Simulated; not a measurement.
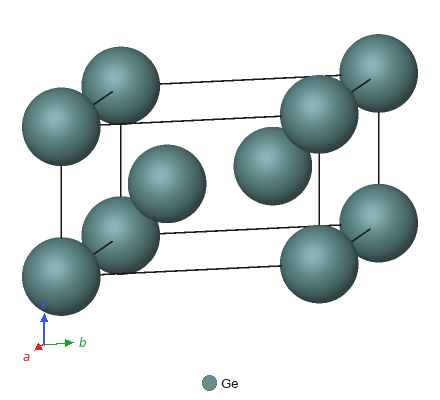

The structure; the drawing may span several cells.

Structure (in its standard cell), the geometry relaxed with the program, DFT, r2SCAN, plane waves (500 eV) with PAW, scalar-relativistic; the starting structure was generated, so it need not be a known form of this composition:

```cif
data_structure
_symmetry_space_group_name_H-M 'P6/mmm'
_symmetry_Int_Tables_number 191
_cell_length_a 4.8779
_cell_length_b 4.8779
_cell_length_c 2.7364
_cell_angle_alpha 90.000
_cell_angle_beta 90.000
_cell_angle_gamma 120.000
_cell_volume 56.39
loop_
_atom_site_label
_atom_site_type_symbol
_atom_site_symmetry_multiplicity
_atom_site_Wyckoff_symbol
_atom_site_fract_x
_atom_site_fract_y
_atom_site_fract_z
_atom_site_occupancy
Ge1 Ge 1 a 0.00000 0.00000 0.00000 1
Ge2 Ge 2 d 0.33333 0.66667 0.50000 1
```

### What does the kinematic electron diffraction pattern along [100] look like at 200 kV (B = 0.8 Å²)?

The spots form a rectangular net whose two shortest vectors correspond to d = 4.22 Å and 2.74 Å, 90.0° apart. They are 0 1 0 (itself too weak to see) and 0 0 1. The pattern has symmetry 2mm. Reflections such as 0 1 0, 0 2 0, 0 1 -2 are allowed by the space group alone, but for these atoms absent or too weak to see.

Strongest reflections with d > 1.09 Å, one of each family (|F|² from tabulated Gaussian fits of the electron scattering factors, times a small damping for the curvature of the Ewald sphere):

```json
{"hkl": "0 1 1", "d (Å)": "2.297", "I (strongest = 100)": "100"}
{"hkl": "0 3 0", "d (Å)": "1.408", "I (strongest = 100)": "75"}
{"hkl": "0 0 2", "d (Å)": "1.368", "I (strongest = 100)": "70"}
{"hkl": "0 2 1", "d (Å)": "1.672", "I (strongest = 100)": "51"}
{"hkl": "0 0 1", "d (Å)": "2.736", "I (strongest = 100)": "34"}
{"hkl": "0 3 1", "d (Å)": "1.252", "I (strongest = 100)": "6"}
```

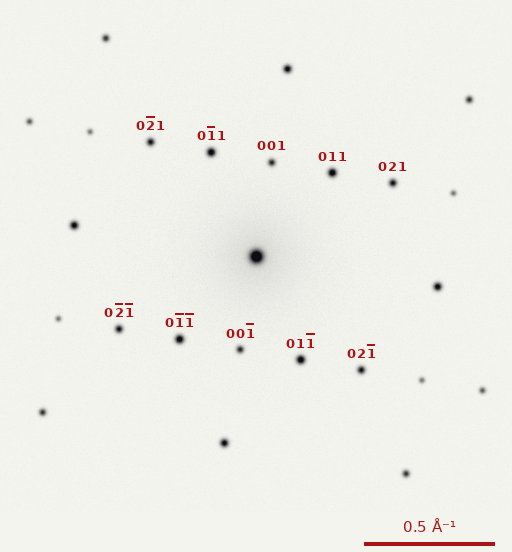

Calculated pattern, seen from the source side with [100] pointing towards the source.

Timing: the r2SCAN relaxation behind this (3 atoms in its input) took 99 s on one thread of Intel Xeon Platinum 8259CL (Skylake/Cascade Lake). Command: `dft run input.yaml --threads 1 --pin off --max-ram 3584MiB --backend cpu --events-out ev --progress --plain --runs-dir out`. The host was shared with other jobs. The program was a development build.
